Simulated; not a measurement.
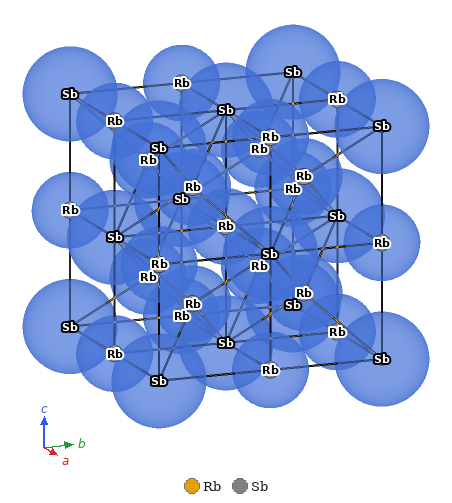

*Rb3Sb. Isosurface of the valence electron density at 0.1 e/Å³ (blue), seen slightly off an axis. Sticks mark near contacts.*

Space group Fm-3m; started from the cubic alkali pnictide (D0_3 / full Heusler) prototype, which need not be the ambient phase.

All numbers below come from DFT, r2SCAN, plane waves, PAW.

Input

```
crystal:
  lattice:
    - [0.0, 4.4181595199, 4.4181595199]
    - [4.4181595199, 0.0, 4.4181595199]
    - [4.4181595199, 4.4181595199, 0.0]
  atoms:
    - { symbol: Rb, position: [0.25, 0.25, 0.25] }
    - { symbol: Rb, position: [0.75, 0.75, 0.75] }
    - { symbol: Rb, position: [0.5, 0.5, 0.5] }
    - { symbol: Sb, position: [0.0, 0.0, 0.0] }
kpoints:
  mp_grid: { grid: [6, 6, 6] }
  band_path:
    path:
      - [0.0, 0.0, 0.0]
      - [0.5, 0.0, 0.5]
      - [0.625, 0.25, 0.625]
      - [0.375, 0.375, 0.75]
      - [0.5, 0.5, 0.5]
      - [0.5, 0.25, 0.75]
      - [0.0, 0.5, 0.5]
    npoints: 1
hamiltonian:
  xc: r2scan
scf:
  occupations: { method: fixed }
  n_extra_bands: 5
output:
  forces: true
  stress: true
  eigenvalues: true
  write_density: true
  write_potential: true
  elf: true
  volumetric_format: npy
```

Run with:

```sh
dft run input.yaml --threads 2 --pin off --max-ram 2211MiB --backend cpu --events-out ev --progress --plain --runs-dir out
```

Below, planes, directions and counts refer to the conventional cell (a = 8.84 Å, b = 8.84 Å, c = 8.84 Å, α = 90.00°, β = 90.00°, γ = 90.00°).

Which contacts does the surface bridge?

At this value the density breaks into separate islands; it holds about 90 % of the electrons treated as valence (semicore included). It bridges none of the near contacts. It is pinched off along the shortest Rb–Sb (3.83 Å) and Rb–Sb (4.42 Å) contacts. On the grid the lowest density along these lines, outside the cores, is 0.06 e/Å³ (Rb–Sb, 3.83 Å) and 0.04 e/Å³ (Rb–Sb, 4.42 Å).

Metal or insulator at this level of theory?

It is gapped, with a Kohn–Sham gap of 1.0 eV on the k-point mesh, an upper bound to the gap of this method.

Timing: the r2SCAN single point behind this (4 atoms in its input) took 12 s (wall time) on 2 threads of Arm Neoverse N1, with a peak memory of 0.9 GiB. The host was shared, so the time is rough. The program was a development build.
